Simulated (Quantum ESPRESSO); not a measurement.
## Single-point calculation, with input and output: PtS (part 2 of 2)

The same run, continued: PtS (P6₃mc, 4 atoms in the cell); Kohn-Sham DFT of a periodic cell, PBE, DFT+U, PseudoDojo 0.4.1 SR LDA stringent, spin-polarised (Quantum ESPRESSO 7.5); cutoff 1034.03 eV, 5×5×3 k-mesh, Gaussian smearing of 0.05 eV, collinear spins. The structure was built on a prototype by a generator; it need not be a known phase.

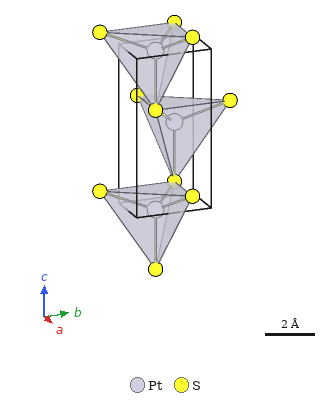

*The structure (polyhedral view of the cell of the calculation, seen slightly off an axis; polyhedra are completed across the faces of the cell). An atom can appear more than once, as a periodic image.*

The program's output, continued
```
     End of self-consistent calculation

     =================== HUBBARD OCCUPATIONS ===================
     ------------------------ ATOM    1 ------------------------
     Tr[ns(  1)] (up, down, total) =   4.52372  4.52213  9.04585
     Atomic magnetic moment for atom   1 =   0.00159
     SPIN  1
     eigenvalues:
       0.862  0.868  0.868  0.963  0.963
     eigenvectors (columns):
       1.000 -0.000  0.000 -0.000  0.000
       0.000  0.211 -0.559 -0.681 -0.424
       0.000  0.559  0.211 -0.424  0.681
      -0.000 -0.750 -0.283 -0.316  0.507
      -0.000 -0.283  0.750 -0.507 -0.316
     occupation matrix ns (before diag.):
       0.862  0.000  0.000  0.000  0.000
       0.000  0.929  0.000 -0.000  0.045
       0.000  0.000  0.929  0.045  0.000
       0.000 -0.000  0.045  0.902 -0.000
       0.000  0.045  0.000 -0.000  0.902
     SPIN  2
     eigenvalues:
       0.861  0.868  0.868  0.963  0.963
     eigenvectors (columns):
       1.000 -0.000  0.000 -0.000  0.000
       0.000  0.211 -0.558 -0.682 -0.423
       0.000  0.558  0.211 -0.423  0.682
      -0.000 -0.751 -0.284 -0.315  0.507
      -0.000 -0.284  0.751 -0.507 -0.315
     occupation matrix ns (before diag.):
       0.861  0.000  0.000  0.000  0.000
       0.000  0.929  0.000 -0.000  0.045
       0.000  0.000  0.929  0.045  0.000
       0.000 -0.000  0.045  0.902 -0.000
       0.000  0.045  0.000 -0.000  0.902
     ------------------------ ATOM    2 ------------------------
     Tr[ns(  2)] (up, down, total) =   4.52372  4.52213  9.04585
     Atomic magnetic moment for atom   2 =   0.00159
     SPIN  1
     eigenvalues:
       0.862  0.868  0.868  0.963  0.963
     eigenvectors (columns):
       1.000  0.000 -0.000 -0.000  0.000
      -0.000  0.367  0.472  0.069 -0.799
      -0.000  0.472 -0.367  0.799  0.069
      -0.000  0.633 -0.492 -0.595 -0.052
      -0.000  0.492  0.633 -0.052  0.595
     occupation matrix ns (before diag.):
       0.862  0.000  0.000  0.000  0.000
       0.000  0.929  0.000 -0.000 -0.045
       0.000  0.000  0.929 -0.045  0.000
       0.000 -0.000 -0.045  0.902 -0.000
       0.000 -0.045  0.000 -0.000  0.902
     SPIN  2
     eigenvalues:
       0.861  0.868  0.868  0.963  0.963
     eigenvectors (columns):
       1.000  0.000 -0.000 -0.000  0.000
      -0.000  0.366  0.471  0.067 -0.800
      -0.000  0.471 -0.366  0.800  0.067
      -0.000  0.634 -0.492 -0.595 -0.050
      -0.000  0.492  0.634 -0.050  0.595
     occupation matrix ns (before diag.):
       0.861  0.000  0.000  0.000  0.000
       0.000  0.929  0.000 -0.000 -0.045
       0.000  0.000  0.929 -0.045  0.000
       0.000 -0.000 -0.045  0.902 -0.000
       0.000 -0.045  0.000 -0.000  0.902

     Number of occupied Hubbard levels =   18.0917

 ------ SPIN UP ------------

          k = 0.0000 0.0000 0.0000 (  7415 PWs)   bands (ev):

   -89.3572 -89.3570 -43.4011 -43.3976 -43.3733 -43.3733 -43.3728 -43.3728
    -5.5631  -5.1386   2.7843   2.7983   2.7983   3.0046   3.0173   3.0173
     4.4876   4.4876   4.9604   4.9604   5.5093   8.2902   8.2902   9.0048
     9.2786   9.5376   9.5376  11.0153  15.3135  15.3135  15.3575  15.6160
    16.3187  16.3187  19.3267  19.3268

          k = 0.0000 0.0000 0.2035 (  7325 PWs)   bands (ev):

   -89.3571 -89.3570 -43.4000 -43.3984 -43.3731 -43.3731 -43.3729 -43.3729
    -5.4547  -5.2419   2.6785   2.7340   2.8340   2.8340   2.9423   2.9423
     4.6269   4.6269   4.8671   4.8671   6.5020   8.0340   8.5635   8.5635
     9.1854   9.1854  10.2741  10.9065  14.4636  14.8114  15.5097  15.5097
    15.9837  15.9837  19.6090  19.8631

          k = 0.0000 0.2309 0.0000 (  7331 PWs)   bands (ev):

   -89.3571 -89.3570 -43.4007 -43.3977 -43.3742 -43.3736 -43.3735 -43.3729
    -5.4319  -5.0822   2.6423   2.8589   2.9142   3.0310   3.1829   3.2326
     4.3702   4.5268   4.8808   4.9966   5.6746   7.2250   7.7849   8.1298
     8.9512   9.1634  10.4501  11.9721  14.0677  15.3540  15.7092  15.9039
    16.3020  16.9610  18.1254  19.0893

          k = 0.0000 0.2309 0.2035 (  7324 PWs)   bands (ev):

   -89.3571 -89.3570 -43.3999 -43.3984 -43.3740 -43.3738 -43.3733 -43.3731
    -5.3394  -5.1638   2.5360   2.6229   2.9766   3.0026   3.1103   3.1339
     4.5744   4.6489   4.8844   4.9002   6.4583   7.4824   7.7474   8.1192
     8.4451   8.8043  11.0472  11.8794  14.1460  14.3905  15.4307  15.9272
    15.9625  16.5143  18.8401  19.5864

          k = 0.0000 0.4619 0.0000 (  7332 PWs)   bands (ev):

   -89.3571 -89.3570 -43.3998 -43.3983 -43.3757 -43.3752 -43.3739 -43.3732
    -5.1942  -5.0066   2.5165   2.7600   3.0351   3.3488   3.5127   3.6657
     4.6349   4.6582   4.8154   5.0668   5.7961   6.1498   6.4557   6.8809
     8.1784   8.4234  11.5686  12.6790  13.8994  14.7582  16.1090  16.6967
    17.4036  18.1297  18.6577  19.4999

          k = 0.0000 0.4619 0.2035 (  7327 PWs)   bands (ev):

   -89.3571 -89.3570 -43.3994 -43.3987 -43.3755 -43.3753 -43.3737 -43.3734
    -5.1379  -5.0435   2.4094   2.4996   3.1672   3.3569   3.4508   3.4780
     4.7641   4.8605   4.9769   5.0400   5.6818   6.1170   6.9962   7.3128
     7.9718   8.0684  11.6595  12.4351  14.0980  14.4472  16.2022  16.3747
    16.4629  17.5025  18.4686  19.7720

          k = 0.2000 0.3464 0.0000 (  7337 PWs)   bands (ev):

   -89.3571 -89.3570 -43.4000 -43.3981 -43.3751 -43.3748 -43.3740 -43.3734
    -5.2447  -5.0210   2.7228   2.7791   3.0439   3.1251   3.3719   3.5772
     4.3250   4.6722   4.8430   5.0577   6.0667   6.2977   6.6172   7.1076
     8.4147   8.4273  11.6289  12.7429  14.3452  14.4967  15.8684  15.9786
    16.7653  18.0451  18.8324  19.0958

          k = 0.2000 0.3464 0.2035 (  7332 PWs)   bands (ev):

   -89.3571 -89.3570 -43.3996 -43.3986 -43.3750 -43.3748 -43.3739 -43.3736
    -5.1802  -5.0678   2.5430   2.6062   3.0359   3.1130   3.3566   3.4307
     4.5864   4.8143   4.9792   5.0121   6.0663   6.6288   6.9605   7.2206
     8.0861   8.1571  11.9012  12.6655  14.2841  14.3235  15.4886  15.5613
    16.5314  17.2399  18.9597  19.2007

          k = 0.2000 0.5774 0.0000 (  7352 PWs)   bands (ev):

   -89.3571 -89.3570 -43.3994 -43.3986 -43.3757 -43.3753 -43.3746 -43.3739
    -5.1004  -5.0119   2.6679   3.0303   3.0600   3.3861   3.4022   3.7751
     4.5283   4.6550   4.8604   4.8942   5.6174   6.0989   6.3299   6.8964
     7.4764   7.9637  12.2972  12.9881  14.1505  15.2157  15.7886  16.4635
    17.7393  17.9683  18.2646  19.1204

          k = 0.2000 0.5774 0.2035 (  7344 PWs)   bands (ev):

   -89.3571 -89.3570 -43.3992 -43.3988 -43.3755 -43.3753 -43.3744 -43.3740
    -5.0678  -5.0232   2.5899   2.6742   3.0247   3.3850   3.4937   3.5776
     4.7407   4.8029   5.0150   5.0829   5.6978   5.9045   6.5161   7.2325
     7.3580   7.8590  12.3596  12.8765  14.5251  14.5607  15.1906  15.8595
    17.4075  17.6713  18.7759  19.4320

 ------ SPIN DOWN ----------

          k = 0.0000 0.0000 0.0000 (  7415 PWs)   bands (ev):

   -89.3558 -89.3557 -43.3994 -43.3958 -43.3718 -43.3718 -43.3712 -43.3712
    -5.5611  -5.1362   2.7894   2.8007   2.8007   3.0067   3.0198   3.0198
     4.4895   4.4895   4.9621   4.9621   5.5156   8.2926   8.2926   9.0060
     9.2839   9.5399   9.5399  11.0175  15.3141  15.3141  15.3587  15.6178
    16.3193  16.3193  19.3281  19.3283

          k = 0.0000 0.0000 0.2035 (  7325 PWs)   bands (ev):

   -89.3558 -89.3557 -43.3982 -43.3966 -43.3715 -43.3715 -43.3713 -43.3713
    -5.4527  -5.2396   2.6831   2.7374   2.8364   2.8364   2.9448   2.9448
     4.6289   4.6289   4.8689   4.8689   6.5073   8.0383   8.5658   8.5658
     9.1877   9.1877  10.2766  10.9086  14.4651  14.8132  15.5104  15.5104
    15.9844  15.9844  19.6090  19.8646

          k = 0.0000 0.2309 0.0000 (  7331 PWs)   bands (ev):

   -89.3557 -89.3557 -43.3989 -43.3960 -43.3726 -43.3720 -43.3720 -43.3713
    -5.4299  -5.0798   2.6445   2.8627   2.9164   3.0342   3.1852   3.2350
     4.3725   4.5290   4.8837   4.9984   5.6797   7.2277   7.7873   8.1322
     8.9562   9.1656  10.4514  11.9743  14.0686  15.3548  15.7100  15.9055
    16.3032  16.9617  18.1267  19.0905

          k = 0.0000 0.2309 0.2035 (  7324 PWs)   bands (ev):

   -89.3557 -89.3557 -43.3981 -43.3967 -43.3724 -43.3722 -43.3718 -43.3715
    -5.3373  -5.1616   2.5387   2.6254   2.9788   3.0064   3.1136   3.1362
     4.5766   4.6510   4.8864   4.9022   6.4633   7.4854   7.7505   8.1214
     8.4489   8.8065  11.0489  11.8815  14.1470  14.3917  15.4319  15.9281
    15.9638  16.5151  18.8412  19.5876

          k = 0.0000 0.4619 0.0000 (  7332 PWs)   bands (ev):

   -89.3558 -89.3556 -43.3981 -43.3965 -43.3741 -43.3737 -43.3723 -43.3717
    -5.1920  -5.0043   2.5183   2.7620   3.0370   3.3524   3.5155   3.6679
     4.6380   4.6615   4.8181   5.0687   5.7997   6.1539   6.4587   6.8832
     8.1825   8.4254  11.5697  12.6809  13.9007  14.7594  16.1101  16.6984
    17.4045  18.1311  18.6584  19.5013

          k = 0.0000 0.4619 0.2035 (  7327 PWs)   bands (ev):

   -89.3557 -89.3557 -43.3977 -43.3969 -43.3739 -43.3737 -43.3722 -43.3718
    -5.1357  -5.0413   2.4114   2.5016   3.1691   3.3606   3.4542   3.4800
     4.7669   4.8631   4.9792   5.0421   5.6856   6.1200   7.0004   7.3149
     7.9761   8.0705  11.6606  12.4367  14.0993  14.4487  16.2036  16.3758
    16.4640  17.5037  18.4696  19.7735

          k = 0.2000 0.3464 0.0000 (  7337 PWs)   bands (ev):

   -89.3557 -89.3557 -43.3982 -43.3964 -43.3735 -43.3733 -43.3725 -43.3719
    -5.2426  -5.0186   2.7246   2.7809   3.0479   3.1269   3.3744   3.5797
     4.3278   4.6760   4.8455   5.0597   6.0713   6.3004   6.6196   7.1104
     8.4191   8.4294  11.6301  12.7450  14.3462  14.4977  15.8691  15.9800
    16.7669  18.0464  18.8332  19.0967

          k = 0.2000 0.3464 0.2035 (  7332 PWs)   bands (ev):

   -89.3557 -89.3557 -43.3978 -43.3969 -43.3734 -43.3733 -43.3724 -43.3720
    -5.1781  -5.0655   2.5452   2.6081   3.0379   3.1163   3.3600   3.4334
     4.5889   4.8170   4.9815   5.0141   6.0701   6.6315   6.9644   7.2231
     8.0883   8.1613  11.9025  12.6674  14.2852  14.3246  15.4899  15.5624
    16.5326  17.2410  18.9610  19.2017

          k = 0.2000 0.5774 0.0000 (  7352 PWs)   bands (ev):

   -89.3557 -89.3557 -43.3976 -43.3969 -43.3741 -43.3737 -43.3731 -43.3723
    -5.0982  -5.0095   2.6695   3.0323   3.0616   3.3893   3.4049   3.7769
     4.5318   4.6581   4.8634   4.8976   5.6195   6.1021   6.3336   6.8999
     7.4791   7.9668  12.2984  12.9898  14.1515  15.2165  15.7902  16.4652
    17.7400  17.9692  18.2655  19.1220

          k = 0.2000 0.5774 0.2035 (  7344 PWs)   bands (ev):

   -89.3557 -89.3557 -43.3975 -43.3971 -43.3739 -43.3738 -43.3729 -43.3725
    -5.0655  -5.0209   2.5919   2.6761   3.0265   3.3870   3.4972   3.5807
     4.7439   4.8060   5.0177   5.0849   5.7010   5.9078   6.5188   7.2347
     7.3619   7.8629  12.3608  12.8781  14.5264  14.5619  15.1918  15.8606
    17.4086  17.6725  18.7772  19.4336

     the Fermi energy is     7.8838 ev

!    total energy              =    -567.53879248 Ry
     estimated scf accuracy    <       0.00000007 Ry
     smearing contrib. (-TS)   =      -0.00029759 Ry
     internal energy E=F+TS    =    -567.53849488 Ry

     The total energy is F=E-TS. E is the sum of the following terms:
     one-electron contribution =    -279.31465417 Ry
     hartree contribution      =     152.42507991 Ry
     xc contribution           =    -107.88561277 Ry
     ewald contribution        =    -333.01040437 Ry
     Hubbard energy            =       0.24709652 Ry

     total magnetization       =     0.01 Bohr mag/cell
     absolute magnetization    =     0.01 Bohr mag/cell

     convergence has been achieved in  13 iterations

     Forces acting on atoms (cartesian axes, Ry/au):

     atom    1 type  1   force =     0.00000000   -0.00000000   -0.00901586
     atom    2 type  1   force =     0.00000000    0.00000000   -0.00901586
     atom    3 type  2   force =     0.00000000    0.00000000    0.00901586
     atom    4 type  2   force =     0.00000000    0.00000000    0.00901586

     Total force =     0.018032     Total SCF correction =     0.000153

     Computing stress (Cartesian axis) and pressure

          total   stress  (Ry/bohr**3)                   (kbar)     P=     -136.64
  -0.00091553   0.00000000   0.00000000         -134.68        0.00        0.00
   0.00000000  -0.00091553   0.00000000            0.00     -134.68        0.00
   0.00000000   0.00000000  -0.00095558            0.00        0.00     -140.57

=------------------------------------------------------------------------------=
   JOB DONE.
=------------------------------------------------------------------------------=
```

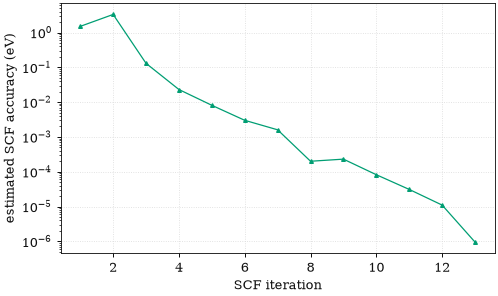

*Convergence of the self-consistent field: estimated SCF accuracy against the iteration.*

The field takes 13 iterations in all.

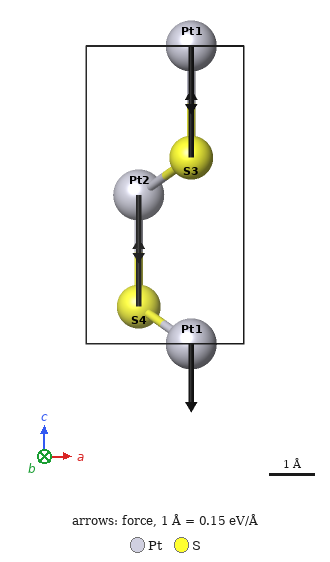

*Forces on the atoms as black arrows (ball-and-stick view of the cell of the calculation, along the b axis; atoms are numbered from 1 in the order of the input).*

The largest act on Pt1, Pt2 (0.23 eV/Å); S3, S4 (0.23 eV/Å). The geometry is not a stationary point of this energy.

This output came from the following input.

The input
```
&CONTROL
  calculation = 'scf'
  prefix = 'pwscf'
  outdir = './tmp'
  pseudo_dir = './pseudo'
  tprnfor = .true.
  tstress = .true.
  disk_io = 'nowf'
/
&SYSTEM
  ibrav = 0
  nat = 4
  ntyp = 2
  ecutwfc = 76
  nbnd = 36
  input_dft = 'pbe'
  occupations = 'smearing'
  smearing = 'gaussian'
  degauss = 0.00367493
  nspin = 2
  starting_magnetization(1) = 0.1111
  starting_magnetization(2) = 0
/
&ELECTRONS
  conv_thr = 1.6d-07
  electron_maxstep = 100
  mixing_beta = 0.7
  mixing_ndim = 20
/
ATOMIC_SPECIES
Pt   195.0840 Pt.upf
S     32.0600 S.upf
CELL_PARAMETERS angstrom
   4.0907346200    0.0000000000    0.0000000000
  -2.0453673100    3.5426801000    0.0000000000
   0.0000000000    0.0000000000    6.6996788200
ATOMIC_POSITIONS crystal
Pt     0.6666666667    0.3333333333    0.0000000000
Pt     0.3333333333    0.6666666667    0.5000000000
S      0.6666666667    0.3333333333    0.6252000000
S      0.3333333333    0.6666666667    0.1252000000
K_POINTS automatic
5 5 3 0 0 0
HUBBARD {ortho-atomic}
U Pt-5d 4.0
```

Run as:
```bash
OMP_NUM_THREADS=1 mpirun -n 2 pw.x -nk 2 -in pw.in > pw.out
```

Results in brief

| quantity | value |
| --- | --- |
| outcome | converged |
| space group (tolerance 0.01 Å) | P6₃mc (186) |
| electrons treated | 48 |
| free energy | −7721.7586 eV |
| Fermi energy | 7.884 eV |
| gap on the k-point mesh | none (metallic) |
| net moment of the cell | 0.01 μB |
| integrated absolute moment | 0.01 μB |
| pressure | −13.66 GPa |
| largest force (length of the vector) | 0.232 eV/Å |
| hardware | 2 threads of Arm Neoverse V2, 24 GiB of memory available, shared host |
| wall time | 60 s (CPU time 2 min) |
| peak memory | 0.5 GiB |

Further notes kept with the run: potentials made for another functional. Points of doubt noted for this run: coarse mesh; potentials made for another functional. Spin–orbit coupling is left out, which matters for Pt. The cell is under a tension of 13.7 GPa at this level, so it is not at its equilibrium volume.
